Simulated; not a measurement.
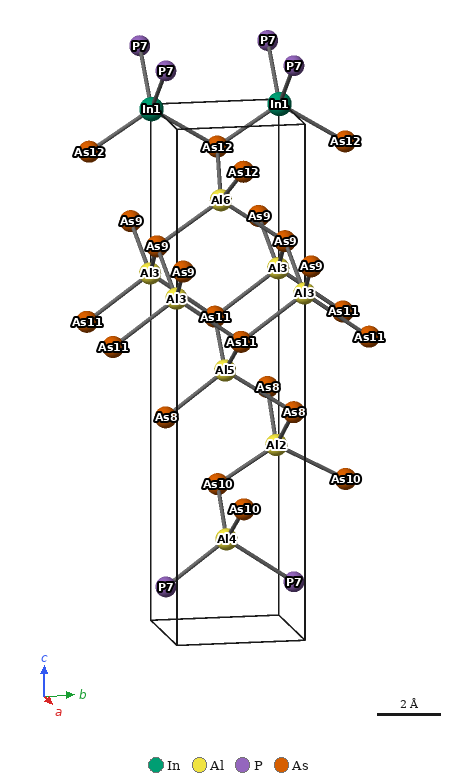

Fig. 1: The structure as given in the input (ball-and-stick view of the cell of the calculation, seen slightly off an axis; bonded neighbours outside the cell are drawn too; atoms are numbered from 1 in the order of the input).

## What a change does: single-point calculation on InAl₅PAs₅

System: InAl₅PAs₅ (interface cell, 12 atoms in the cell).
Method of run 1: DFT, PBEsol, plane waves, PAW, no spin polarisation.

Text and figures count atoms from 1; the logs count them from 0 in places.

**Input, run 1**
```yaml
crystal:
  lattice:
    - [2.939005, 2.939005, 0.000000]
    - [-2.939005, 2.939005, 0.000000]
    - [0.000000, 0.000000, 16.741917]
  atoms:
    - { symbol: In, position: [0.029042, 0.999899, 0.991749] }
    - { symbol: Al, position: [0.030852, 0.974589, 0.331446] }
    - { symbol: Al, position: [0.004249, 0.994212, 0.672388] }
    - { symbol: Al, position: [0.505377, 0.488312, 0.176615] }
    - { symbol: Al, position: [0.508676, 0.476573, 0.504046] }
    - { symbol: Al, position: [0.469253, 0.451367, 0.832258] }
    - { symbol: P, position: [0.482239, 0.019540, 0.087911] }
    - { symbol: As, position: [0.536474, 0.006740, 0.419295] }
    - { symbol: As, position: [0.486973, 0.948591, 0.748817] }
    - { symbol: As, position: [0.984150, 0.525620, 0.257712] }
    - { symbol: As, position: [0.977854, 0.505347, 0.582138] }
    - { symbol: As, position: [0.983109, 0.522412, 0.911827] }
kpoints:
  mp_grid: { grid: [4, 4, 1] }
hamiltonian:
  xc: pbesol
total_charge: 1
scf:
  occupations: { method: fermi_dirac, width: 0.01 }
  max_iter: 50
output:
  forces: true
  eigenvalues: true
  stress: true
  write_density: true
  write_potential: true
  elf: true
  volumetric_format: npy
```

Command:
```bash
dft run in.yaml --threads 8 --pin off --max-ram 13300MiB --runs-dir r --events-out ev --progress --plain
```

Hardware: 8 threads of Intel Xeon @ 2.50GHz, 14 GiB of memory available, shared host.

**Output, shortened to warnings, some set-up lines, iterations and results (run 1)**
```
Basis set: ecut = 420 eV, 5599 PW (Γ), exchange–correlation on 60×60×240 points (8 copies of the dense FFT grid, shifted against one another)
Symmetry: 1 space group operations
k-points: 10 of 16 (time reversal used)
Initial density: superposition of atomic densities (neutral atoms scaled as one to the charged cell's electrons: chi_scale 0, normalization atom), corrected by the library's trained network
[...]
SCF iter   1: F=—  HF=-32963.513463 eV  |F-HF|=—  |Δ(HF+E_count)|=         —  Δρ=2.27e-2  dr2=8.96e0  ethr=1.77e-3  ⟨swp⟩=7.5  Hψ=2827  notcnv=0  defer=4
SCF iter   2: F=—  HF=-32962.531495 eV  |F-HF|=—  |Δ(HF+E_count)|=   9.82e-1  Δρ=9.36e-3  dr2=1.34e0  ethr=1.77e-3  ⟨swp⟩=3.5  Hψ=1131  notcnv=0  defer=56
SCF iter   3: F=—  HF=-32962.368860 eV  |F-HF|=—  |Δ(HF+E_count)|=   1.63e-1  Δρ=5.18e-3  dr2=9.24e-2  ethr=1.25e-3  ⟨swp⟩=2.3  Hψ=737  notcnv=0  defer=56
SCF iter   4: F=—  HF=-32962.335286 eV  |F-HF|=—  |Δ(HF+E_count)|=   3.36e-2  Δρ=2.12e-3  dr2=2.22e-2  ethr=8.64e-5  ⟨swp⟩=3.0  Hψ=939  notcnv=0  defer=56
SCF iter   5: F=—  HF=-32962.328578 eV  |F-HF|=—  |Δ(HF+E_count)|=   6.71e-3  Δρ=4.60e-4  dr2=1.06e-3  ethr=2.08e-5  ⟨swp⟩=3.9  Hψ=1235  notcnv=0  defer=56
SCF iter   6: F=—  HF=-32962.328281 eV  |F-HF|=—  |Δ(HF+E_count)|=   2.97e-4  Δρ=9.85e-5  dr2=4.76e-5  ethr=9.92e-7  ⟨swp⟩=2.0  Hψ=1207  notcnv=0  defer=56
SCF iter   7: F=—  HF=-32962.328349 eV  |F-HF|=—  |Δ(HF+E_count)|=   6.82e-5  Δρ=2.48e-5  dr2=5.17e-6  ethr=4.45e-8  ⟨swp⟩=2.0  Hψ=1171  notcnv=0  defer=56
SCF iter   8: F=—  HF=-32962.328348 eV  |F-HF|=—  |Δ(HF+E_count)|=   7.52e-7  Δρ=1.00e-5  dr2=5.09e-7  ethr=4.83e-9  ⟨swp⟩=2.0  Hψ=1138  notcnv=0  defer=56
SCF iter   9: F=-32962.328348 eV  HF=-32962.328348 eV  |F-HF|=3.27e-9  |Δ(HF+E_count)|=   4.97e-8  Δρ=3.33e-6  dr2=6.46e-8  ethr=9.35e-11  ⟨swp⟩=18.9  Hψ=5610  notcnv=0
SCF 1 converged in 9 iterations: F = -32962.328348 eV  dr2 = 6.46e-8
SCF converged after 9 iterations
Free energy (F): -32962.328348 eV
Harris-Foulkes:  -32962.328348 eV  (|F-HF|=3.27e-9)
Internal energy: -32962.325391 eV  (E = F + TS)
E sigma→0 (E₀):  -32962.326870 eV
Entropy (-TS):   -0.002957 eV (-0.246 meV/atom)
Fermi energy:    5.654691 eV
--- Per-component energies (eV) ---
  E_band       = -1458.675576
  E_kinetic    = 928.313755
  E_local      = -12951.971332  (includes V_loc(G=0)·N_el)
  E_nonlocal   = -2887.918287
  E_hartree    = 6657.855412
  E_xc         = -851.141429
  E_vxc        = -685.116538  (∫ρ·V_xc dr)
  E_paw        = -15878.974638  (= ΣΔE_a)
  E_vpaw       = 822.304760  (= ΣTr[D̂ρ^β])
  E_aug_tail   = 0.000054  (compensation charges beyond the density's cutoff)
  E_ewald      = -7983.698764
  E_core_change = 5.209837  (= ΣΔE_core)
  E_smearing   = -0.002957  (= −TS)
  E_closure    = 0.000000  (closes the sum)
  E_deformation_potential = 12.418018  (in the stress; not in F)
  Σ components = -32962.328348   (vs F -32962.328348, Δ=0.00e0)
--- Forces (eV/Å), atoms counted from 1 ---
  atom   1  In    -1.31991159     0.42499626     1.87908752
  atom   2  Al    -1.41490974     1.70884902     1.73631882
  atom   3  Al    -0.63599709    -0.36624591    -0.88650693
  atom   4  Al    -0.85088103    -0.16192756    -1.28671822
  atom   5  Al    -1.24017327    -0.22871503    -0.38693364
  atom   6  Al     0.22585850     0.36998048    -0.26655537
  atom   7  P      0.97947906     0.32928782     0.92328739
  atom   8  As     0.29228477    -0.81680326    -0.47347084
  atom   9  As     0.16050397     0.66654439     0.44222641
  atom  10  As     2.01068986    -1.14299121    -1.08224815
  atom  11  As     1.14766649     0.66977230     0.82238905
  atom  12  As     0.64540434    -1.45274800    -1.42089168
  max |Σ_I F_I| component: 1.56e-5 eV/Å
--- Stress (GPa, compression-positive) ---
       -1.060764      -0.658901      -0.572987
       -0.658901      -0.702753       3.175657
       -0.572979       3.175658       0.760549
  P = ⅓ Tr σ = -0.3343 GPa (-3.343 kbar)
```

For run 2 the input was changed thus:
```diff
-total_charge: 1
-  max_iter: 50
+  max_iter: 90
```

Predict how the results change.

The total energies belong to different systems, so their difference says nothing on which is more stable or more accurate. The largest force goes from 2.817 to 2.901 eV/Å. A charged cell is computed with a uniform neutralising background, so its energy and pressure depend on the cell and aren't those of a real crystal. The SCF takes 8 iterations against 9.

**Output, shortened to warnings, some set-up lines, iterations and results (run 2)**
```
Basis set: ecut = 420 eV, 5599 PW (Γ), exchange–correlation on 60×60×240 points (8 copies of the dense FFT grid, shifted against one another)
Symmetry: 1 space group operations
k-points: 10 of 16 (time reversal used)
Initial density: superposition of atomic densities (neutral atoms: chi_scale 0, normalization atom), corrected by the library's trained network
[...]
SCF iter   1: F=—  HF=-32956.482495 eV  |F-HF|=—  |Δ(HF+E_count)|=         —  Δρ=3.03e-3  dr2=4.44e-2  ethr=1.77e-3  ⟨swp⟩=7.9  Hψ=2856  notcnv=0  defer=1
SCF iter   2: F=—  HF=-32956.466313 eV  |F-HF|=—  |Δ(HF+E_count)|=   1.62e-2  Δρ=1.55e-3  dr2=1.15e-2  ethr=4.11e-5  ⟨swp⟩=3.4  Hψ=1156  notcnv=0  defer=56
SCF iter   3: F=—  HF=-32956.464317 eV  |F-HF|=—  |Δ(HF+E_count)|=   2.00e-3  Δρ=4.69e-4  dr2=1.95e-3  ethr=1.07e-5  ⟨swp⟩=3.0  Hψ=888  notcnv=0  defer=56
SCF iter   4: F=—  HF=-32956.464286 eV  |F-HF|=—  |Δ(HF+E_count)|=   3.08e-5  Δρ=1.67e-4  dr2=2.80e-4  ethr=1.81e-6  ⟨swp⟩=2.4  Hψ=811  notcnv=0  defer=56
SCF iter   5: F=—  HF=-32956.464322 eV  |F-HF|=—  |Δ(HF+E_count)|=   3.66e-5  Δρ=7.32e-5  dr2=2.55e-5  ethr=2.59e-7  ⟨swp⟩=3.2  Hψ=1156  notcnv=0  defer=56
SCF iter   6: F=—  HF=-32956.464420 eV  |F-HF|=—  |Δ(HF+E_count)|=   9.80e-5  Δρ=1.97e-5  dr2=2.68e-6  ethr=2.36e-8  ⟨swp⟩=2.0  Hψ=1110  notcnv=0  defer=56
SCF iter   7: F=—  HF=-32956.464421 eV  |F-HF|=—  |Δ(HF+E_count)|=   7.67e-7  Δρ=6.42e-6  dr2=2.84e-7  ethr=2.48e-9  ⟨swp⟩=2.1  Hψ=1095  notcnv=0  defer=56
SCF iter   8: F=-32956.464421 eV  HF=-32956.464421 eV  |F-HF|=1.17e-8  |Δ(HF+E_count)|=   1.43e-7  Δρ=2.22e-6  dr2=3.23e-8  ethr=9.26e-11  ⟨swp⟩=17.0  Hψ=4914  notcnv=0
SCF 1 converged in 8 iterations: F = -32956.464421 eV  dr2 = 3.23e-8
SCF converged after 8 iterations
Free energy (F): -32956.464421 eV
Harris-Foulkes:  -32956.464421 eV  (|F-HF|=1.17e-8)
Internal energy: -32956.464421 eV  (E = F + TS)
E sigma→0 (E₀):  -32956.464421 eV
Fermi energy:    6.685850 eV
--- Per-component energies (eV) ---
  E_band       = -1445.921249
  E_kinetic    = 941.179869
  E_local      = -12959.148865  (includes V_loc(G=0)·N_el)
  E_nonlocal   = -2886.795271
  E_hartree    = 6667.311001
  E_xc         = -861.203162
  E_vxc        = -698.179164  (∫ρ·V_xc dr)
  E_paw        = -15879.319120  (= ΣΔE_a)
  E_vpaw       = 822.398872  (= ΣTr[D̂ρ^β])
  E_aug_tail   = 0.000054  (compensation charges beyond the density's cutoff)
  E_ewald      = -7983.698764
  E_core_change = 5.209837  (= ΣΔE_core)
  E_smearing   = -0.000000  (= −TS)
  E_closure    = 0.000000  (closes the sum)
  Σ components = -32956.464421   (vs F -32956.464421, Δ=0.00e0)
--- Forces (eV/Å), atoms counted from 1 ---
  atom   1  In    -1.54106615     0.38593064     2.18933062
  atom   2  Al    -1.51856404     1.69346303     1.80075186
  atom   3  Al    -0.65130025    -0.37621531    -1.16681439
  atom   4  Al    -1.05401075    -0.15757325    -1.38893870
  atom   5  Al    -1.28197638    -0.15066072    -0.62112428
  atom   6  Al     0.15112773     0.39392822    -0.23009955
  atom   7  P      1.26650876     0.42594089     0.82740460
  atom   8  As     0.40963987    -0.93174780    -0.36972232
  atom   9  As     0.17672012     0.66191078     0.55630880
  atom  10  As     2.12742691    -1.14585254    -1.08537181
  atom  11  As     1.13804817     0.66316026     1.09371740
  atom  12  As     0.77744638    -1.46228574    -1.60541840
  max |Σ_I F_I| component: 2.38e-5 eV/Å
--- Stress (GPa, compression-positive) ---
       -2.120530      -0.663860      -0.483831
       -0.663860      -1.474586       2.789699
       -0.483823       2.789700      -0.486568
  P = ⅓ Tr σ = -1.3606 GPa (-13.606 kbar)
```

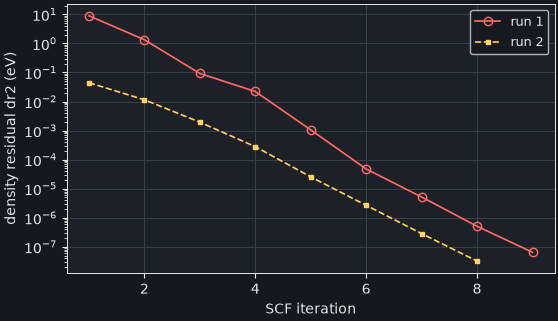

Fig. 2: Convergence of the two runs: density residual dr2 against the SCF iteration. Run 1 takes 9 iterations in all, and run 2 takes 8.

**The two runs side by side**

```tsv
quantity	run 1	run 2
outcome	converged	converged
free energy per atom (eV)	−2746.8607	−2746.3720
largest force (eV/Å)	2.817	2.901
SCF iterations	9	8
irreducible k-points	10	10
plane waves at Γ	5599	5599
wall time (shared host)	3.5 s	3.2 s
```
